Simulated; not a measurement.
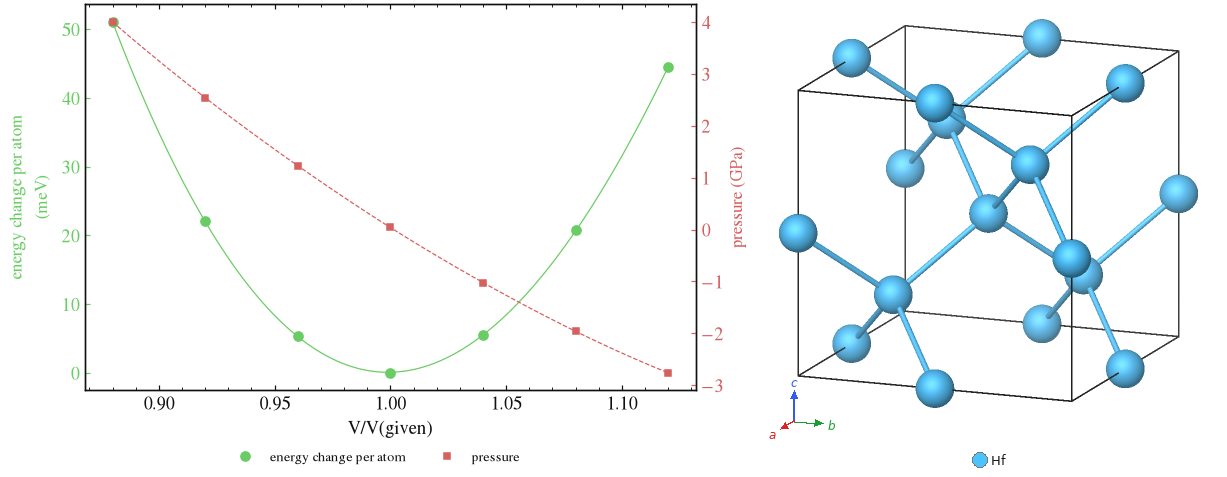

**Figure.** Energy change per atom and pressure against V/V(given) for Hf, space group Fd-3m (No. 227). The conventional cell is drawn beside the plot.

V(given) is 37.42 Å³/atom.

A third-order Birch–Murnaghan fit gives V0 = 37.38 Å³/atom, B0 = 28.5 GPa. The energy change per atom is 51.04 meV at V/V(given) 0.88 and 44.48 meV at 1.12; the lowest computed point is at V/V(given) 1.00 (0.00 meV), and no other minimum shows. The pressure falls from 4.00 GPa at V/V(given) 0.88 to −2.76 GPa at 1.12, and changes sign near 1.00.

How it was computed, with an electronic-structure code: plane-wave DFT, scalar-relativistic PAW made under PBE with cores redone for the functional, no dispersion; the given relaxed cell is scaled uniformly, energy at zero smearing counts from the unscaled cell, pressure at the given Fermi-Dirac smearing is positive in compression. Level: BLYP, no spin polarisation.

- wave cutoff: 420 eV
- smearing width: 0.1 eV
- k mesh: 9×9×9

Cell as given: a = 4.730 Å, b = 4.730 Å, c = 4.730 Å, α = 60.00°, β = 60.00°, γ = 60.00°; 2 atoms.

Cost: 7 timed runs behind this (BLYP equation of state; inputs of 2 atoms) needed 2.4 to 3.4 s of wall time each (median 2.7 s), on 2 threads (processor not recorded). The program was a development build.
